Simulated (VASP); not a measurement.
```
CELL_PARAMETERS angstrom
3.52232 0.00000 0.00000
-1.76116 3.11267 0.00000
0.00000 0.00000 32.00000
ATOMIC_POSITIONS crystal
Nb 0.00000 0.00000 0.50000
Te 0.33135 0.66270 0.55916
Te 0.66865 0.33730 0.44084
```

Changed on purpose from its base cell (strain along x -0.020, atoms relaxed).

The calculation used Kohn-Sham DFT of a periodic cell, PBE with D3(BJ), VASP PAW PBE potentials, recommended (VASP 6.6.1).

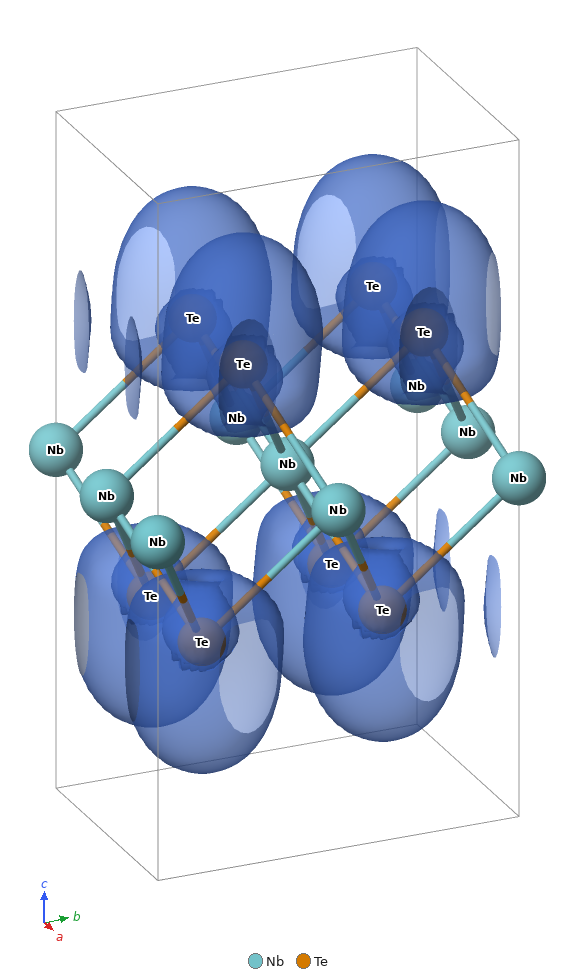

NbTe$_{2}$ (slab). Isosurface of the ELF at 0.75 (blue), seen slightly off an axis. Core shells and regions of very low density are left out. Sticks mark near contacts.

Core electrons are frozen (PAW), and the valence fields are smoothed inside the atomic spheres.

Question: Describe the localisation domains.

Answer: At this value the surface marks out two regions wrapped around Te (the valence shell of each), counted in one cell of 3 atoms. Counts are for one cell; the picture repeats the cell along the surface.

Values along some short contacts:
Nb–Te (2.79 Å): the ELF is about 0.50 at the midpoint.

The PBE+D3(BJ) single point behind this (3 atoms in its input) took 7 min on one MPI rank of Intel Xeon 6975P-C (Granite Rapids). Command: `mpirun -np 1 vasp_std > vasp.out`. The host was shared, so the time is rough.
